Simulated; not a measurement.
## Electronic structure of HfO$_{2}$ in real space

```
Hf O
1.0
     2.46987   -2.46987    0.00000
     2.58849    2.58849    0.00000
     0.00000    0.00000    5.05836
Hf O
2 4
Direct
  0.00000 0.00000 0.00000
  0.50000 0.50000 0.50000
  0.00000 0.50000 0.24666
  0.50000 0.00000 0.74666
  0.50000 0.00000 0.25334
  0.00000 0.50000 0.75334
```

Space group Immm; started from the fluorite prototype, which need not be the ambient phase; changed on purpose from its base cell (shear xy strain +4.7%).

These are results of DFT, r2SCAN, plane waves, PAW, not measurements.

Core electrons are frozen (PAW), and the valence fields are smoothed inside the atomic spheres.

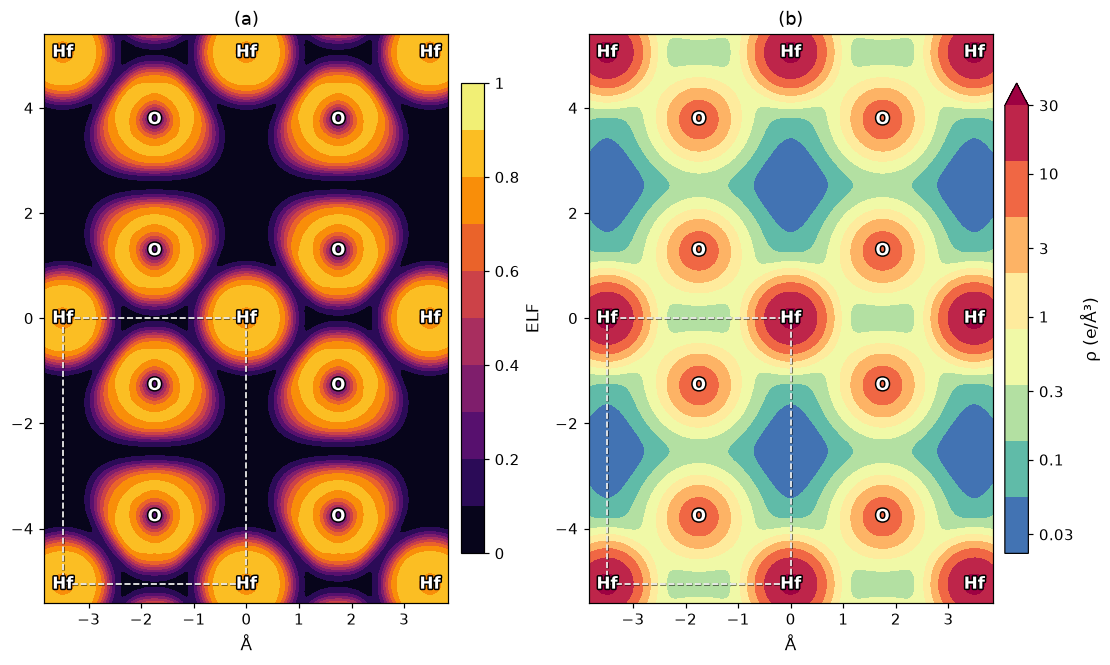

Figure 1. (a) ELF; (b) valence charge density (pseudo) on the (010) plane of the conventional cell.

**What do the fields say about this system?**

The section cuts through Hf and O sites. Hf–O (2.17 Å): ρ at the midpoint is about 0.61 e/Å³; the ELF peaks at about 0.85 in the valence shell of O, 0.6 Å from its nucleus, and drops to about 0.15 between the two atoms: no localised pair shows between them. Between the atoms the lowest density in this plane is 0.02 e/Å³. The features right at Hf lie inside the PAW spheres, where the map follows smoothed inner orbitals and isn't to be read closely.

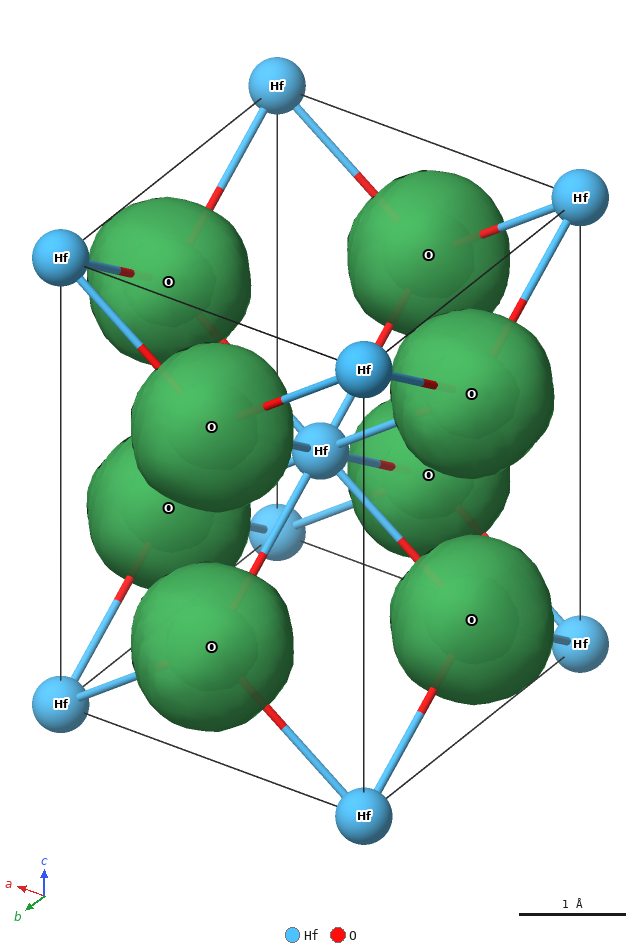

Figure 2. Isosurface of the ELF at 0.75 (green), seen at an oblique angle. Core shells and regions of very low density are left out. Sticks mark near contacts.

**What do the ELF domains correspond to?**

The ELF exceeds this value in four regions wrapped around O (the valence shell of each), counted in one cell of 6 atoms. Regions shared between cells count once.


 Hf–O (2.22 Å): the ELF peaks at about 0.85 in the valence shell of O, 0.6 Å from its nucleus, and drops to about 0.15 between the two atoms: no localised pair shows between them.

**Does the calculation make it a metal, or give it a gap?**

It is gapped, with a Kohn–Sham gap of 4.3 eV on the k-point mesh, an upper bound to the gap of this method.

Cost: the r2SCAN single point behind this (3 atoms in its input) took 13 s of wall time on 4 threads (processor not recorded). The command was `dft run input.yaml --threads 4 --pin off --max-ram 3686MiB --backend cpu --events-out ev --progress --plain --runs-dir out`. The program was a development build.
